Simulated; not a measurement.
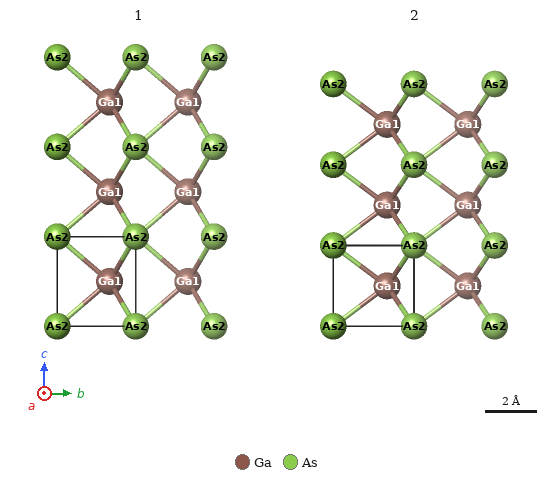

Two geometries of a crystal of GaAs (a generated structure, set up in P-6m2), drawn at one scale. One is the start of a relaxation, the other its converged end. Style: ball-and-stick. Shown: the cell of the calculation, repeated 1 × 2 × 3 with one cell outlined, along the a axis.

Method: Kohn-Sham DFT of a periodic cell, PBEsol0, built-in PAW. (plane-wave cutoff 420 eV; k-point mesh 5 × 5 × 4; occupations fermi-dirac; smearing width 0.05 eV; no spin polarisation; cell and atoms relaxed; force threshold 0.01 eV/Å; at most 40 steps)

Which geometry has the lower energy?

Structure 2 is the relaxed one. The run lets cell and atoms move. The atoms keep their places relative to the cell (all moves are under 0.005 Å). The volume changes by −4.5 %, with a = b 3.606 → 3.713 Å (+3.0 %), c 3.573 → 3.218 Å (−9.9 %). Near-neighbour distances that change, for instance: As2–As2 3.573 → 3.218 Å, Ga1–As2 2.744 → 2.680 Å. Bond angles that change, for instance: Ga1–As2–Ga1 81.3° → 73.8°, As2–Ga1–As2 81.3° → 73.8°, As2–Ga1–As2 82.2° → 87.7°. The space group stays P-6m2 (No. 187). Over 6 accepted moves (7 points after the start) the energy falls by 0.218 eV per cell of the calculation. All forces vanish by symmetry, so only the cell relaxes. The pressure goes from −5.08 to −0.01 GPa. The SCF was repeated once at an unchanged geometry on a basis and grid sized afresh for the cell, which shifted the energy by 0.9 meV per cell of the calculation at most.

Limits of the set-up: the k-point mesh may be coarse for a cell with partly filled bands.

A run of the PBEsol0 cell relaxation behind this (2 atoms in its input) took 1.9 min of wall time on 2 threads of Arm Neoverse V1, with a peak memory of 0.95 GiB. Launch command: `dft run input.yaml --threads 2 --pin off --max-ram 5632MiB --backend cpu --events-out ev --progress --plain --runs-dir out`. The host was shared, so the time is rough. The program was a development build.
